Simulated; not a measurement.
**Geometry relaxation of Al3O4 (part 2 of 2)**

Al3O4 (R-3m, 7 atoms in the cell); DFT PBE, scalar-relativistic, plane waves, PAW, no spin polarisation; cutoff 420 eV, 6×6×6 k-mesh, Gaussian smearing of 0.1 eV. The structure was made by swapping elements on the sites of another compound; it need not be a known phase. It belongs to a series of runs on one base structure; here: anti-Sn4As3 type (R-3m, No. 166).

Geometry of the input (Å; fractional positions):
```
1.5727  0.9080  9.2439
-1.5727  0.9080  9.2439
0.0000  -1.8160  9.2439
Al 0.0000  0.0000  0.0000
Al 0.5714  0.5714  0.5714
Al 0.4286  0.4286  0.4286
O  0.8571  0.8571  0.8571
O  0.1429  0.1429  0.1429
O  0.7143  0.7143  0.7143
O  0.2857  0.2857  0.2857
```

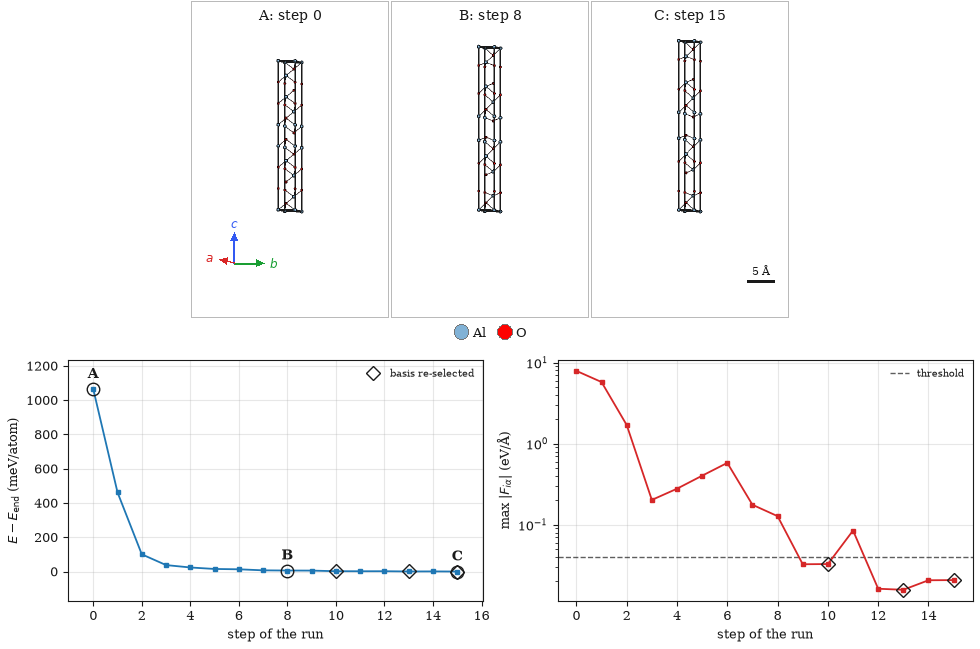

Frames of the relaxation (ball-and-stick view of the cell 3 times as large as that of the calculation, set on its symmetry axes, seen at an oblique angle) above the curves, on which the letters mark them (the first geometry is step 0 here and step 1 in the log).

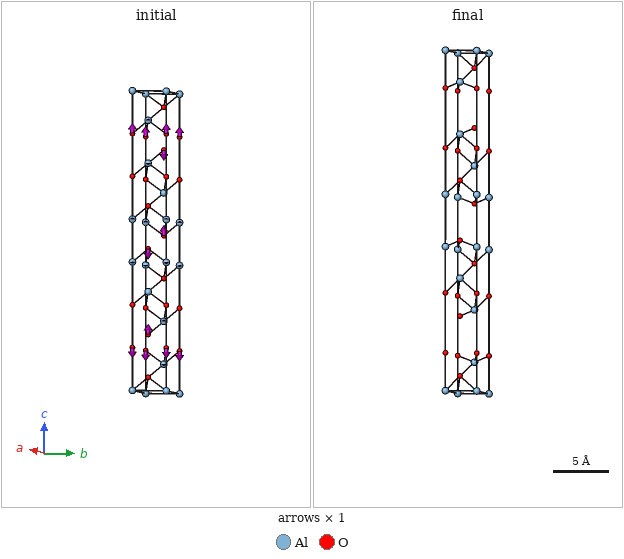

Before (left) and after (right) the relaxation, at one scale (ball-and-stick view of the cell 3 times as large as that of the calculation, set on its symmetry axes, seen at an oblique angle). The pink arrows give the displacements (without the part carried along by the change of the cell), at true length. The largest moves relative to the cell, 1.00 Å, are those of O4 and O5. Largest moves by element: O 1.00 Å, Al 0.17 Å. Cell: a = b 3.145 → 2.909 Å (−7.5 %), c 27.732 → 31.499 Å (+13.6 %). Volume −2.9 %. Among the contacts that change: Al2–O4 2.246 → 1.809 Å, Al2–O7 2.246 → 2.169 Å, Al1–O6 2.246 → 2.224 Å. Among the angles that change: O4–Al2–O4 88.9° → 107.1°, Al2–O4–Al2 88.9° → 107.1°, O4–Al2–O7 180.0° → 162.5°. The space group stays R-3m (No. 166). The energy falls by 1064 meV per atom in 12 geometry steps. The largest force component goes from 7.9 to 0.021 eV/Å. The pressure goes from −18.06 to 0.04 GPa. 2 further SCFs at an unchanged geometry re-selected the plane-wave basis for the new cell. The energy change given includes the shifts at the re-selections in mid-walk, which come without any move. A last SCF at the same geometry on a re-selected plane-wave basis shifts the energy by −0.7 meV per atom. (Atoms are counted from 1 in the order of the input.)

```
basis re-selected at this cell: Δ(F+E_penalty+E_count) = -5.092e-3 eV, ΔP = +0.044 GPa vs the last step (what re-selecting the basis moved, of the pressure what is left beyond the Pulay correction that the steps carried, after the strain that the cell walked since its last selection, with what the two solves' SCF thresholds leave and, on support functions, any second-order correction that the steps lacked; it is no measure of the basis error at this ecutwfc). This SCF's stress stands 2.44e-1 GPa from its target on what of the cell is left free (relax.cell.stress_tol is 4.00e-1 GPa) and its largest allowed force component is 2.08e-2 eV/Å (relax.f_tol is 4.00e-2 eV/Å): within both
SCF converged after 6 iterations
Free energy (F): -3888.368323 eV
Harris-Foulkes:  -3888.368323 eV  (|F-HF|=5.57e-10)
Internal energy: -3888.361410 eV  (E = F + TS)
E sigma→0 (E₀):  -3888.364866 eV
Entropy (-TS):   -0.006913 eV (-0.988 meV/atom)
Fermi energy:    8.842277 eV
--- Per-component energies (eV) ---
  E_band       = -34.826848
  E_kinetic    = 784.744415
  E_local      = -1874.624740  (includes V_loc(G=0)·N_el)
  E_nonlocal   = 219.553991
  E_hartree    = 729.933537
  E_xc         = -419.302026
  E_vxc        = -470.252563  (∫ρ·V_xc dr)
  E_paw        = -2034.433951  (= ΣΔE_a)
  E_vpaw       = -154.125316  (= ΣTr[D̂ρ^β])
  E_aug_tail   = 0.009939  (compensation charges beyond the density's cutoff)
  E_ewald      = -1294.242576
  E_smearing   = -0.006913  (= −TS)
  E_closure    = -0.000000  (closes the sum)
  Σ components = -3888.368323   (vs F -3888.368323, Δ=0.00e0)
--- Forces (eV/Å), atoms counted from 1 ---
  atom   1  Al    -0.00000000     0.00000000     0.00000000
  atom   2  Al     0.00000000     0.00000000     0.02078966
  atom   3  Al     0.00000000    -0.00000000    -0.02078966
  atom   4  O      0.00000000    -0.00000000    -0.01074501
  atom   5  O      0.00000000     0.00000000     0.01074501
  atom   6  O      0.00000000     0.00000000     0.00255212
  atom   7  O      0.00000000    -0.00000000    -0.00255212
  max |Σ_I F_I| component: 5.20e-18 eV/Å
--- Stress (GPa, compression-positive) ---
       -0.058385       0.000000      -0.000000
        0.000000      -0.058385       0.000000
       -0.000000       0.000000       0.244120
  P = ⅓ Tr σ = 0.0425 GPa (0.425 kbar)
--- Band table (eV; the first three rows and the last of 32) ---
  k-point 0: bands = ["-13.5648", "-13.3665", "-11.9669", "-11.7204", "-1.4823", "0.9275", "2.8628", "3.5061", "3.5061", "3.5358", "3.5358", "4.1944", "4.1944", "4.2977", "4.2977", "4.3706", "7.3090", "10.2187", "11.8703", "12.9510", "13.6660", "16.1966", "18.2554", "18.2554"]
  k-point 1: bands = ["-13.2553", "-13.0747", "-11.8018", "-11.5931", "-1.1557", "0.9523", "1.9346", "2.1808", "2.7200", "3.1763", "3.2170", "3.2661", "4.0488", "4.0523", "4.1812", "4.6251", "8.1144", "11.5399", "12.4914", "13.7846", "14.2938", "15.1174", "16.3872", "16.9595"]
  k-point 2: bands = ["-12.4957", "-12.3704", "-11.5000", "-11.3891", "-0.7810", "0.0139", "0.2065", "0.7488", "1.5982", "2.6833", "2.7294", "2.8015", "3.7580", "3.9126", "4.2113", "4.4575", "8.7648", "11.4119", "13.0746", "13.4295", "14.0418", "15.1272", "15.7873", "16.3880"]
  k-point 31: bands = ["-13.5582", "-13.3759", "-11.9481", "-11.7367", "-1.4642", "0.8238", "3.2177", "3.5093", "3.5093", "3.5328", "3.5328", "4.0093", "4.1953", "4.1953", "4.2964", "4.2964", "7.5054", "9.9557", "12.2341", "12.7259", "13.7014", "16.1721", "18.2544", "18.2544"]
--- Relaxed structure (13 steps of the walk, 13 accepted, 3 SCFs on fresh bases) ---
  F+E_penalty+E_count = -3888.36832284 eV   max|allowed force component| = 2.079e-2 eV/Å   (the final SCF, on the basis selected at the relaxed cell)
  cell:  # Å, volume = 76.9348 Å³
    - [1.4543755733312185, 0.8396841287845276, 10.499753984019774]
    - [-1.4543755733312185, 0.8396841287845276, 10.499753984019774]
    - [-1.9791027310560047e-35, -1.6793682575122615, 10.499753984024316]
  atoms:
    - { symbol: Al, position: [-5.361743219369665e-20, -5.3617432193696717e-20, -5.361743219777938e-20] }
    - { symbol: Al, position: [0.5768109136944041, 0.5768109136944041, 0.5768109136944041] }
    - { symbol: Al, position: [0.4231890863055959, 0.4231890863055959, 0.42318908630559593] }
    - { symbol: O, position: [0.8888325652205129, 0.8888325652205129, 0.8888325652205129] }
    - { symbol: O, position: [0.11116743477948718, 0.11116743477948718, 0.11116743477948725] }
    - { symbol: O, position: [0.7129603175685255, 0.7129603175685255, 0.7129603175685254] }
    - { symbol: O, position: [0.2870396824314746, 0.2870396824314746, 0.2870396824314746] }
```

**Trajectory as extended XYZ (Å, eV, eV/Å), 16 frames, from step=1 to step=16**
```
7
Lattice="1.5727 0.9080 9.2439 -1.5727 0.9080 9.2439 0.0000 -1.8160 9.2439" Properties=species:S:1:pos:R:3:forces:R:3 step=1 energy=-3880.91869 pressure_GPa=-18.06
Al    0.0000    0.0000    0.0000    0.0000   0.0000   0.0000
Al    0.0000    0.0000   15.8459    0.0000   0.0000  -5.7998
Al    0.0000    0.0000   11.8858    0.0000   0.0000   5.7998
O     0.0000    0.0000   23.7689    0.0000   0.0000   7.9073
O     0.0000    0.0000    3.9629    0.0000   0.0000  -7.9073
O     0.0000    0.0000   19.8088    0.0000   0.0000  -0.6973
O     0.0000    0.0000    7.9230    0.0000   0.0000   0.6973
7
Lattice="1.5604 0.9009 9.0721 -1.5604 0.9009 9.0721 0.0000 -1.8018 9.0721" Properties=species:S:1:pos:R:3:forces:R:3 step=2 energy=-3885.13708 pressure_GPa=-19.45
Al    0.0000    0.0000    0.0000    0.0000   0.0000   0.0000
Al    0.0000    0.0000   15.4390    0.0000   0.0000  -3.9596
Al    0.0000    0.0000   11.7775    0.0000   0.0000   3.9596
O     0.0000    0.0000   23.5185    0.0000   0.0000   5.7576
O     0.0000    0.0000    3.6979    0.0000   0.0000  -5.7576
O     0.0000    0.0000   19.4496    0.0000   0.0000  -0.4992
O     0.0000    0.0000    7.7668    0.0000   0.0000   0.4992
7
Lattice="1.5096 0.8715 8.9763 -1.5096 0.8715 8.9763 0.0000 -1.7431 8.9763" Properties=species:S:1:pos:R:3:forces:R:3 step=3 energy=-3887.66539 pressure_GPa=-6.53
Al    0.0000    0.0000    0.0000    0.0000   0.0000   0.0000
Al    0.0000    0.0000   15.1682    0.0000   0.0000  -0.0141
Al    0.0000    0.0000   11.7605    0.0000   0.0000   0.0141
O     0.0000    0.0000   23.4591    0.0000   0.0000   1.7011
O     0.0000    0.0000    3.4697    0.0000   0.0000  -1.7011
O     0.0000    0.0000   19.2350    0.0000   0.0000   0.0454
O     0.0000    0.0000    7.6937    0.0000   0.0000  -0.0454
7
Lattice="1.4758 0.8520 9.1291 -1.4758 0.8520 9.1291 0.0000 -1.7041 9.1291" Properties=species:S:1:pos:R:3:forces:R:3 step=4 energy=-3888.10509 pressure_GPa=4.87
Al    0.0000    0.0000    0.0000    0.0000   0.0000   0.0000
Al    0.0000    0.0000   15.5578    0.0000   0.0000   0.2025
Al    0.0000    0.0000   11.8295    0.0000   0.0000  -0.2025
O     0.0000    0.0000   24.0507    0.0000   0.0000   0.0246
O     0.0000    0.0000    3.3365    0.0000   0.0000  -0.0246
O     0.0000    0.0000   19.5334    0.0000   0.0000   0.1265
O     0.0000    0.0000    7.8539    0.0000   0.0000  -0.1265
7
Lattice="1.4885 0.8594 9.5814 -1.4885 0.8594 9.5814 0.0000 -1.7188 9.5814" Properties=species:S:1:pos:R:3:forces:R:3 step=5 energy=-3888.20233 pressure_GPa=-2.44
Al    0.0000    0.0000    0.0000    0.0000   0.0000   0.0000
Al    0.0000    0.0000   16.4127    0.0000   0.0000  -0.0155
Al    0.0000    0.0000   12.3316    0.0000   0.0000   0.0155
O     0.0000    0.0000   25.3420    0.0000   0.0000   0.2784
O     0.0000    0.0000    3.4023    0.0000   0.0000  -0.2784
O     0.0000    0.0000   20.4745    0.0000   0.0000   0.1655
O     0.0000    0.0000    8.2698    0.0000   0.0000  -0.1655
7
Lattice="1.4769 0.8527 9.8324 -1.4769 0.8527 9.8324 0.0000 -1.7054 9.8324" Properties=species:S:1:pos:R:3:forces:R:3 step=6 energy=-3888.26344 pressure_GPa=-0.93
Al    0.0000    0.0000    0.0000    0.0000   0.0000   0.0000
Al    0.0000    0.0000   16.8892    0.0000   0.0000   0.3180
Al    0.0000    0.0000   12.6081    0.0000   0.0000  -0.3180
O     0.0000    0.0000   26.0823    0.0000   0.0000  -0.1229
O     0.0000    0.0000    3.4150    0.0000   0.0000   0.1229
O     0.0000    0.0000   21.0214    0.0000   0.0000   0.4029
O     0.0000    0.0000    8.4759    0.0000   0.0000  -0.4029
7
Lattice="1.4529 0.8389 10.2720 -1.4529 0.8389 10.2720 0.0000 -1.6777 10.2720" Properties=species:S:1:pos:R:3:forces:R:3 step=7 energy=-3888.27670 pressure_GPa=1.77
Al    0.0000    0.0000    0.0000    0.0000   0.0000   0.0000
Al    0.0000    0.0000   17.7311    0.0000   0.0000   0.1207
Al    0.0000    0.0000   13.0850    0.0000   0.0000  -0.1207
O     0.0000    0.0000   27.3605    0.0000   0.0000  -0.5798
O     0.0000    0.0000    3.4556    0.0000   0.0000   0.5798
O     0.0000    0.0000   22.0312    0.0000   0.0000  -0.5605
O     0.0000    0.0000    8.7849    0.0000   0.0000   0.5605
7
Lattice="1.4630 0.8447 10.0498 -1.4630 0.8447 10.0498 0.0000 -1.6893 10.0498" Properties=species:S:1:pos:R:3:forces:R:3 step=8 energy=-3888.31968 pressure_GPa=-0.01
Al    0.0000    0.0000    0.0000    0.0000   0.0000   0.0000
Al    0.0000    0.0000   17.3086    0.0000   0.0000   0.0147
Al    0.0000    0.0000   12.8408    0.0000   0.0000  -0.0147
O     0.0000    0.0000   26.6980    0.0000   0.0000  -0.0530
O     0.0000    0.0000    3.4513    0.0000   0.0000   0.0530
O     0.0000    0.0000   21.5141    0.0000   0.0000   0.1765
O     0.0000    0.0000    8.6353    0.0000   0.0000  -0.1765
7
Lattice="1.4546 0.8398 10.1283 -1.4546 0.8398 10.1283 0.0000 -1.6796 10.1283" Properties=species:S:1:pos:R:3:forces:R:3 step=9 energy=-3888.32742 pressure_GPa=0.01
Al    0.0000    0.0000    0.0000    0.0000   0.0000   0.0000
Al    0.0000    0.0000   17.4340    0.0000   0.0000   0.0168
Al    0.0000    0.0000   12.9509    0.0000   0.0000  -0.0168
O     0.0000    0.0000   26.8886    0.0000   0.0000   0.0571
O     0.0000    0.0000    3.4963    0.0000   0.0000  -0.0571
O     0.0000    0.0000   21.7004    0.0000   0.0000   0.1277
O     0.0000    0.0000    8.6845    0.0000   0.0000  -0.1277
7
Lattice="1.4560 0.8406 10.0960 -1.4560 0.8406 10.0960 0.0000 -1.6812 10.0960" Properties=species:S:1:pos:R:3:forces:R:3 step=10 energy=-3888.32995 pressure_GPa=0.12
Al    0.0000    0.0000    0.0000    0.0000   0.0000   0.0000
Al    0.0000    0.0000   17.3766    0.0000   0.0000  -0.0265
Al    0.0000    0.0000   12.9113    0.0000   0.0000   0.0265
O     0.0000    0.0000   26.8023    0.0000   0.0000   0.0087
O     0.0000    0.0000    3.4856    0.0000   0.0000  -0.0087
O     0.0000    0.0000   21.6381    0.0000   0.0000   0.0326
O     0.0000    0.0000    8.6498    0.0000   0.0000  -0.0326
7
Lattice="1.4560 0.8406 10.0960 -1.4560 0.8406 10.0960 0.0000 -1.6812 10.0960" Properties=species:S:1:pos:R:3:forces:R:3 step=11 energy=-3888.35495 pressure_GPa=0.41
Al    0.0000    0.0000    0.0000    0.0000   0.0000   0.0000
Al    0.0000    0.0000   17.3766    0.0000   0.0000  -0.0258
Al    0.0000    0.0000   12.9113    0.0000   0.0000   0.0258
O     0.0000    0.0000   26.8023    0.0000   0.0000   0.0114
O     0.0000    0.0000    3.4856    0.0000   0.0000  -0.0114
O     0.0000    0.0000   21.6381    0.0000   0.0000   0.0328
O     0.0000    0.0000    8.6498    0.0000   0.0000  -0.0328
7
Lattice="1.4541 0.8396 10.2369 -1.4541 0.8396 10.2369 0.0000 -1.6791 10.2369" Properties=species:S:1:pos:R:3:forces:R:3 step=12 energy=-3888.35708 pressure_GPa=-0.14
Al    0.0000    0.0000    0.0000    0.0000   0.0000   0.0000
Al    0.0000    0.0000   17.6453    0.0000   0.0000  -0.0773
Al    0.0000    0.0000   13.0655    0.0000   0.0000   0.0773
O     0.0000    0.0000   27.2055    0.0000   0.0000   0.0849
O     0.0000    0.0000    3.5054    0.0000   0.0000  -0.0849
O     0.0000    0.0000   21.9340    0.0000   0.0000  -0.0265
O     0.0000    0.0000    8.7768    0.0000   0.0000   0.0265
7
Lattice="1.4534 0.8391 10.3700 -1.4534 0.8391 10.3700 0.0000 -1.6782 10.3700" Properties=species:S:1:pos:R:3:forces:R:3 step=13 energy=-3888.35589 pressure_GPa=0.19
Al    0.0000    0.0000    0.0000    0.0000   0.0000   0.0000
Al    0.0000    0.0000   17.9139    0.0000   0.0000  -0.0163
Al    0.0000    0.0000   13.1962    0.0000   0.0000   0.0163
O     0.0000    0.0000   27.6111    0.0000   0.0000   0.0003
O     0.0000    0.0000    3.4990    0.0000   0.0000  -0.0003
O     0.0000    0.0000   22.1968    0.0000   0.0000  -0.0029
O     0.0000    0.0000    8.9134    0.0000   0.0000   0.0029
7
Lattice="1.4534 0.8391 10.3700 -1.4534 0.8391 10.3700 0.0000 -1.6782 10.3700" Properties=species:S:1:pos:R:3:forces:R:3 step=14 energy=-3888.36558 pressure_GPa=0.40
Al    0.0000    0.0000    0.0000    0.0000   0.0000   0.0000
Al    0.0000    0.0000   17.9139    0.0000   0.0000  -0.0158
Al    0.0000    0.0000   13.1962    0.0000   0.0000   0.0158
O     0.0000    0.0000   27.6111    0.0000   0.0000   0.0011
O     0.0000    0.0000    3.4990    0.0000   0.0000  -0.0011
O     0.0000    0.0000   22.1968    0.0000   0.0000  -0.0015
O     0.0000    0.0000    8.9134    0.0000   0.0000   0.0015
7
Lattice="1.4544 0.8397 10.4998 -1.4544 0.8397 10.4998 0.0000 -1.6794 10.4998" Properties=species:S:1:pos:R:3:forces:R:3 step=15 energy=-3888.36323 pressure_GPa=-0.00
Al    0.0000    0.0000    0.0000    0.0000   0.0000   0.0000
Al    0.0000    0.0000   18.1691    0.0000   0.0000   0.0207
Al    0.0000    0.0000   13.3301    0.0000   0.0000  -0.0207
O     0.0000    0.0000   27.9976    0.0000   0.0000  -0.0111
O     0.0000    0.0000    3.5017    0.0000   0.0000   0.0111
O     0.0000    0.0000   22.4577    0.0000   0.0000   0.0018
O     0.0000    0.0000    9.0415    0.0000   0.0000  -0.0018
7
Lattice="1.4544 0.8397 10.4998 -1.4544 0.8397 10.4998 0.0000 -1.6794 10.4998" Properties=species:S:1:pos:R:3:forces:R:3 step=16 energy=-3888.36832 pressure_GPa=0.04
Al    0.0000    0.0000    0.0000    0.0000   0.0000   0.0000
Al    0.0000    0.0000   18.1691    0.0000   0.0000   0.0208
Al    0.0000    0.0000   13.3301    0.0000   0.0000  -0.0208
O     0.0000    0.0000   27.9976    0.0000   0.0000  -0.0107
O     0.0000    0.0000    3.5017    0.0000   0.0000   0.0107
O     0.0000    0.0000   22.4577    0.0000   0.0000   0.0026
O     0.0000    0.0000    9.0415    0.0000   0.0000  -0.0026
```

**Results in brief**

```csv
quantity,value
outcome,converged
space group (tolerance 0.01 Å),R-3m (166)
electrons treated,33
free energy,−3888.3683 eV
Fermi energy,8.842 eV
gap on the k-point mesh,none (metallic)
pressure,0.04 GPa
final volume,76.93 Å³
largest force (length of the vector) at the end,0.021 eV/Å
final cell,"a = 10.633 Å, b = 10.633 Å, c = 10.633 Å, α = 15.72°, β = 15.72°, γ = 15.72°"
wall time,29 s
peak memory,0.39 GiB
```

**Notes**

The cell holds an odd number of electrons but the run has no spin polarisation.

Hardware used: one thread of Intel Xeon 6975P-C (Granite Rapids). The host was shared with other jobs. The program was a development build.
